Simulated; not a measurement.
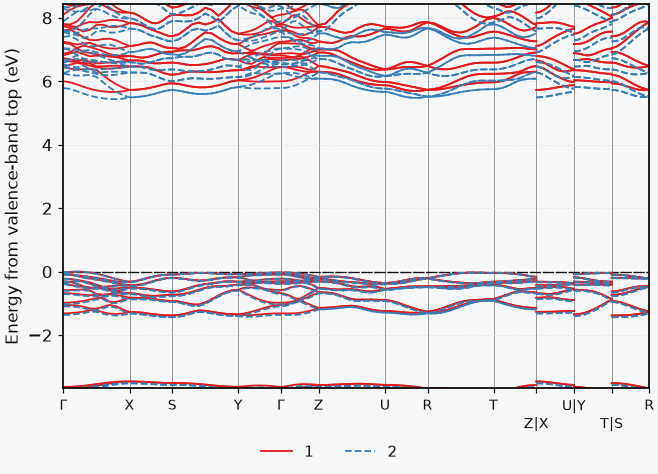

Band structures of LiAlH4, space group P2_12_12_1 (No. 19), 24 atoms in the cell, by two methods on the same cell. Each is counted from its own valence-band top.

Q: Which curve is which? The methods: PBEsol, PBE.

A: 1 is PBE; 2 is PBEsol. PBE gives a gap of 5.66 eV along the path and PBEsol gives a gap of 5.44 eV along the path.

Settings. PBE: DFT PBE, scalar-relativistic, plane waves, PAW, no spin polarisation, 6×4×4 k mesh, 420 eV cutoff, Gaussian smearing of 0.02 eV. PBEsol: DFT PBEsol, scalar-relativistic, plane waves, PAW, no spin polarisation, 6×4×4 k mesh, 420 eV cutoff, Gaussian smearing of 0.02 eV.

The structure is an invented one, so it need not be a known or stable phase.

Timing: two timed runs behind this (inputs of 24 atoms) needed 11 min of wall time each, on one thread of Arm Neoverse V1. The hosts were shared, so the times are rough. The program was a development build.
